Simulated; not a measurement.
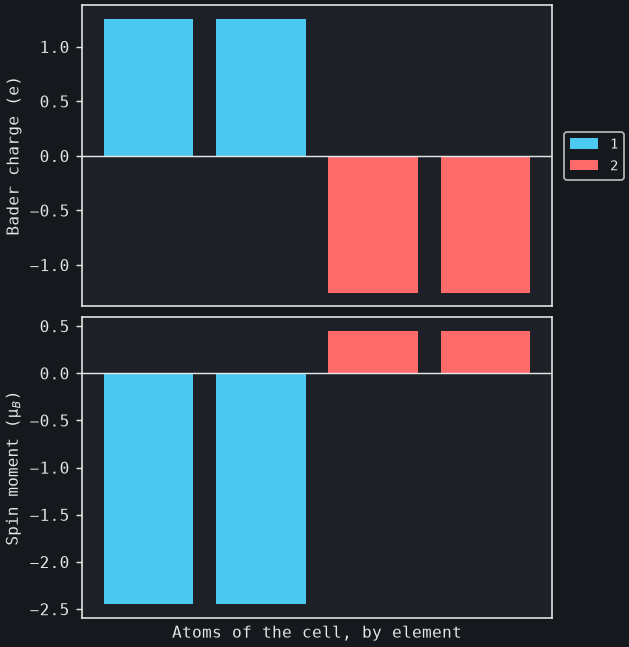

Bader charges of the atoms (positive: electrons lost), with their spin moments below.

Structure: CoN, space group Fm-3m (No. 225), 4 atoms in the cell, a structure borrowed from another compound; a = 5.10 Å, b = 5.10 Å, c = 5.10 Å, α = 33.56°, β = 33.56°, γ = 33.56°.

Level of theory: DFT with PBE, PAW plane waves, Ueff = 6.87 eV on Co d, spin-polarised, 7×7×7 k mesh.

Which number is which element?

Answer. 1 is Co; 2 is N. The Bader charges are Co +1.25 e and N −1.25 e.

The structure was built from a prototype or by substitution, so it need not be a known phase. Some starting moments didn't survive the run. The cell is at 17 GPa in this functional.

Run time: the run behind this (4 atoms in its input) took 2.1 min of wall time on one thread (processor not recorded). The program was a development build.
